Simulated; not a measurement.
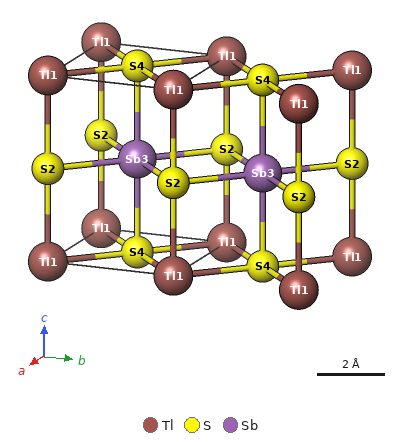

Figure 1. The structure as given in the input (ball-and-stick view of the cell of the calculation, repeated 1 × 2 × 1, seen slightly off an axis; atoms are numbered from 1 in the order of the input). Near neighbours in the crystal (not all of them lie inside the picture): Tl has 6 S at 2.89 to 2.90 Å; S has 4 Sb at 2.89 Å and 2 Tl at 2.90 Å; Sb has 6 S at 2.89 to 2.90 Å; S has 2 Sb at 2.90 Å and 4 Tl at 2.89 Å.

**Mending a single-point calculation on TlSbS₂**

System: TlSbS₂ (P4/mmm, 4 atoms in the cell).
Method of run A: DFT, PBE, plane waves, PAW, no spin polarisation.

The structure was built on a prototype by a generator; it need not be a known phase. Some settings of this run were made unusual or wrong on purpose. The geometry comes from this level: r2SCAN. Text and figures count atoms from 1; the logs count them from 0 in places.

## Input, run A
```yaml
crystal:
  lattice:
    - [4.088334431, 0.0, 0.0]
    - [0.0, 4.088334431, 0.0]
    - [0.0, 0.0, 5.7916131716]
  atoms:
    - { symbol: Tl, position: [0.0, 0.0, 0.0] }
    - { symbol: S, position: [0.0, 0.0, 0.5] }
    - { symbol: Sb, position: [0.5, 0.5, 0.5] }
    - { symbol: S, position: [0.5, 0.5, 0.0] }
kpoints:
  mp_grid: { grid: [1, 1, 1] }
hamiltonian:
  xc: pbe
scf:
  occupations: { method: fermi_dirac, width: 0.02 }
  n_extra_bands: 5
output:
  forces: true
  stress: true
  eigenvalues: true
```

Launched with:
```bash
dft run input.yaml --threads 4 --pin off --max-ram 3686MiB --backend cpu --events-out ev --progress --plain --runs-dir out
```

Hardware: 4 threads of an Arm (aarch64) CPU, shared host.

## Output, shortened to warnings, some set-up lines, iterations and results (run A)
```
Basis set: ecut = 420 eV, 1891 PW (Γ), exchange–correlation on 60×60×80 points (8 copies of the dense FFT grid, shifted against one another)
Symmetry: 16 space group operations
k-points: 1
Initial density: superposition of atomic densities (neutral atoms: chi_scale 0, normalization atom), corrected by the library's trained network
[...]
SCF iter   1: F=—  HF=-19735.781902 eV  |F-HF|=—  |Δ(HF+E_count)|=         —  Δρ=2.29e-2  dr2=1.48e0  ethr=1.77e-3  ⟨swp⟩=5.0  Hψ=114  notcnv=0
SCF iter   2: F=—  HF=-19735.421714 eV  |F-HF|=—  |Δ(HF+E_count)|=   3.60e-1  Δρ=1.09e-2  dr2=3.42e-1  ethr=1.77e-3  ⟨swp⟩=3.0  Hψ=40  notcnv=0  defer=1
SCF iter   3: F=—  HF=-19735.340805 eV  |F-HF|=—  |Δ(HF+E_count)|=   8.09e-2  Δρ=3.92e-3  dr2=3.63e-2  ethr=8.55e-4  ⟨swp⟩=2.0  Hψ=36  notcnv=0  defer=1
SCF iter   4: F=—  HF=-19735.341990 eV  |F-HF|=—  |Δ(HF+E_count)|=   1.19e-3  Δρ=8.87e-4  dr2=1.37e-3  ethr=9.08e-5  ⟨swp⟩=3.0  Hψ=54  notcnv=0  defer=1
SCF iter   5: F=—  HF=-19735.342810 eV  |F-HF|=—  |Δ(HF+E_count)|=   8.20e-4  Δρ=4.00e-4  dr2=2.35e-4  ethr=3.43e-6  ⟨swp⟩=2.0  Hψ=43  notcnv=0  defer=1
SCF iter   6: F=—  HF=-19735.342887 eV  |F-HF|=—  |Δ(HF+E_count)|=   7.65e-5  Δρ=7.36e-5  dr2=5.86e-6  ethr=5.88e-7  ⟨swp⟩=2.0  Hψ=42  notcnv=0  defer=1
SCF iter   7: F=—  HF=-19735.343065 eV  |F-HF|=—  |Δ(HF+E_count)|=   1.78e-4  Δρ=1.87e-5  dr2=2.69e-7  ethr=1.47e-8  ⟨swp⟩=2.0  Hψ=39  notcnv=0  defer=1
SCF iter   8: F=-19735.343066 eV  HF=-19735.343066 eV  |F-HF|=2.76e-8  |Δ(HF+E_count)|=   5.44e-7  Δρ=3.70e-6  dr2=1.04e-8  ethr=2.50e-10  ⟨swp⟩=12.0  Hψ=114  notcnv=0
SCF 1 converged in 8 iterations: F = -19735.343066 eV  dr2 = 1.04e-8
SCF converged after 8 iterations
Free energy (F): -19735.343066 eV
Harris-Foulkes:  -19735.343066 eV  (|F-HF|=2.76e-8)
Internal energy: -19735.343066 eV  (E = F + TS)
E sigma→0 (E₀):  -19735.343066 eV
Fermi energy:    9.468437 eV
--- Per-component energies (eV) ---
  E_band       = -172.855294
  E_kinetic    = 750.722205
  E_local      = -2750.560180  (includes V_loc(G=0)·N_el)
  E_nonlocal   = 736.415436
  E_hartree    = 1138.202488
  E_xc         = -565.670652
  E_vxc        = -415.853220  (∫ρ·V_xc dr)
  E_paw        = -15935.517967  (= ΣΔE_a)
  E_vpaw       = -769.984583  (= ΣTr[D̂ρ^β])
  E_aug_tail   = 0.000035  (compensation charges beyond the density's cutoff)
  E_ewald      = -3108.934430
  E_smearing   = -0.000000  (= −TS)
  E_closure    = -0.000000  (closes the sum)
  Σ components = -19735.343066   (vs F -19735.343066, Δ=0.00e0)
--- Forces (eV/Å), atoms counted from 1 ---
  atom   1  Tl     0.00000000     0.00000000     0.00000000
  atom   2  S      0.00000000    -0.00000000     0.00000000
  atom   3  Sb    -0.00000000     0.00000000     0.00000000
  atom   4  S     -0.00000000     0.00000000     0.00000000
  max |Σ_I F_I| component: 8.44e-26 eV/Å
--- Stress (GPa, compression-positive) ---
       10.775381       0.000000       0.000000
        0.000000      10.775381       0.000000
        0.000000       0.000000     -14.858621
  P = ⅓ Tr σ = 2.2307 GPa (22.307 kbar)
```

What went wrong, and how is the input to be mended?

Some settings of this run were drawn to be unusual or wrong. It converged; results that depend on the unusual settings are not reference values.

A run of the same system that converges differs from this input as follows (lines with − go, lines with + come):
```diff
-  mp_grid: { grid: [1, 1, 1] }
+  mp_grid: { grid: [4, 4, 4] }
```

## Output, shortened to warnings, some set-up lines, iterations and results (run B)
```
Basis set: ecut = 420 eV, 1891 PW (Γ), exchange–correlation on 60×60×80 points (8 copies of the dense FFT grid, shifted against one another)
Symmetry: 16 space group operations
k-points: 18 of 64
Initial density: superposition of atomic densities (neutral atoms: chi_scale 0, normalization atom), corrected by the library's trained network
[...]
SCF iter   1: F=—  HF=-19733.308237 eV  |F-HF|=—  |Δ(HF+E_count)|=         —  Δρ=3.65e-3  dr2=2.66e-2  ethr=1.77e-3  ⟨swp⟩=8.3  Hψ=2365  notcnv=0
SCF iter   2: F=—  HF=-19733.304065 eV  |F-HF|=—  |Δ(HF+E_count)|=   4.17e-3  Δρ=2.07e-3  dr2=9.11e-3  ethr=6.65e-5  ⟨swp⟩=1.6  Hψ=637  notcnv=0  defer=5
SCF iter   3: F=—  HF=-19733.302397 eV  |F-HF|=—  |Δ(HF+E_count)|=   1.67e-3  Δρ=4.39e-4  dr2=4.11e-4  ethr=2.28e-5  ⟨swp⟩=2.1  Hψ=566  notcnv=0  defer=8
SCF iter   4: F=—  HF=-19733.302333 eV  |F-HF|=—  |Δ(HF+E_count)|=   6.45e-5  Δρ=1.61e-4  dr2=3.95e-5  ethr=1.03e-6  ⟨swp⟩=2.4  Hψ=701  notcnv=0  defer=8
SCF iter   5: F=—  HF=-19733.302534 eV  |F-HF|=—  |Δ(HF+E_count)|=   2.02e-4  Δρ=3.59e-5  dr2=1.12e-6  ethr=9.88e-8  ⟨swp⟩=2.3  Hψ=806  notcnv=0  defer=8
SCF iter   6: F=—  HF=-19733.302534 eV  |F-HF|=—  |Δ(HF+E_count)|=   1.36e-7  Δρ=1.13e-5  dr2=1.48e-7  ethr=2.50e-10  ⟨swp⟩=8.3  Hψ=2150  notcnv=0
SCF iter   7: F=-19733.302534 eV  HF=-19733.302534 eV  |F-HF|=1.54e-9  |Δ(HF+E_count)|=   2.05e-8  Δρ=1.92e-6  dr2=4.65e-9  ethr=2.50e-10  ⟨swp⟩=4.3  Hψ=1530  notcnv=0
SCF 1 converged in 7 iterations: F = -19733.302534 eV  dr2 = 4.65e-9
SCF converged after 7 iterations
Free energy (F): -19733.302534 eV
Harris-Foulkes:  -19733.302534 eV  (|F-HF|=1.54e-9)
Internal energy: -19733.299678 eV  (E = F + TS)
E sigma→0 (E₀):  -19733.301106 eV
Entropy (-TS):   -0.002856 eV (-0.714 meV/atom)
Fermi energy:    8.598405 eV
--- Per-component energies (eV) ---
  E_band       = -170.338724
  E_kinetic    = 751.146180
  E_local      = -2750.059656  (includes V_loc(G=0)·N_el)
  E_nonlocal   = 736.372264
  E_hartree    = 1139.256891
  E_xc         = -562.270952
  E_vxc        = -411.673480  (∫ρ·V_xc dr)
  E_paw        = -15938.810009  (= ΣΔE_a)
  E_vpaw       = -774.637734  (= ΣTr[D̂ρ^β])
  E_aug_tail   = 0.000035  (compensation charges beyond the density's cutoff)
  E_ewald      = -3108.934430
  E_smearing   = -0.002856  (= −TS)
  E_closure    = 0.000000  (closes the sum)
  Σ components = -19733.302534   (vs F -19733.302534, Δ=0.00e0)
--- Forces (eV/Å), atoms counted from 1 ---
  atom   1  Tl     0.00000000     0.00000000     0.00000000
  atom   2  S     -0.00000000     0.00000000     0.00000000
  atom   3  Sb     0.00000000    -0.00000000     0.00000000
  atom   4  S      0.00000000     0.00000000     0.00000000
  max |Σ_I F_I| component: 4.12e-29 eV/Å
--- Stress (GPa, compression-positive) ---
        1.910516       0.000000       0.000000
        0.000000       1.910516       0.000000
        0.000000       0.000000      -0.369004
  P = ⅓ Tr σ = 1.1507 GPa (11.507 kbar)
```

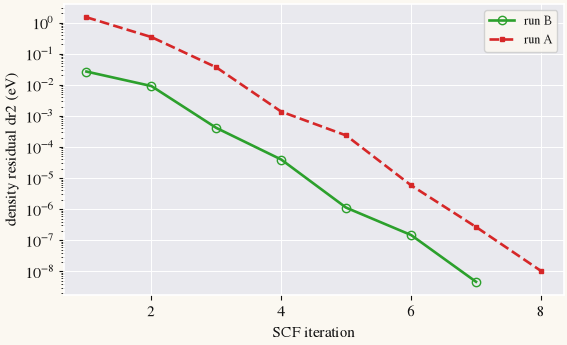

Figure 2. Convergence of the two runs: density residual dr2 against the SCF iteration. Run B takes 7 iterations in all, and run A takes 8.

## The two runs side by side

```tsv
quantity	run A	run B
outcome	converged	converged
free energy per atom (eV)	−4933.8358	−4933.3256
energy per atom, smearing taken to zero (eV)	−4933.8358	−4933.3253
gap on the mesh (eV)	4.10	0.00
pressure (GPa)	2.23	1.15
largest force (eV/Å)	0.000	0.000
SCF iterations	8	7
irreducible k-points	1	18
plane waves at Γ	1891	1891
```

The free energy of run B is 510.1 meV per atom higher, which measures how much it depends on this numerical setting. The gap of 4.10 eV on the mesh closes. Between meshes this is a matter of sampling: the true gap is no larger than the smaller value. The pressure goes from 2.23 to 1.15 GPa. The SCF takes 7 iterations against 8. The irreducible k-points go from 1 to 18.

Notes on run B: Spin–orbit coupling is left out, which matters for Tl.

Time and hardware: of two timed runs behind this (inputs of 4 atoms), the shorter took 0.4 s of wall time and the longer 1.1 s, on 4 threads (processor not recorded). Of these: PBE single point, 1.1 s. The program was a development build.
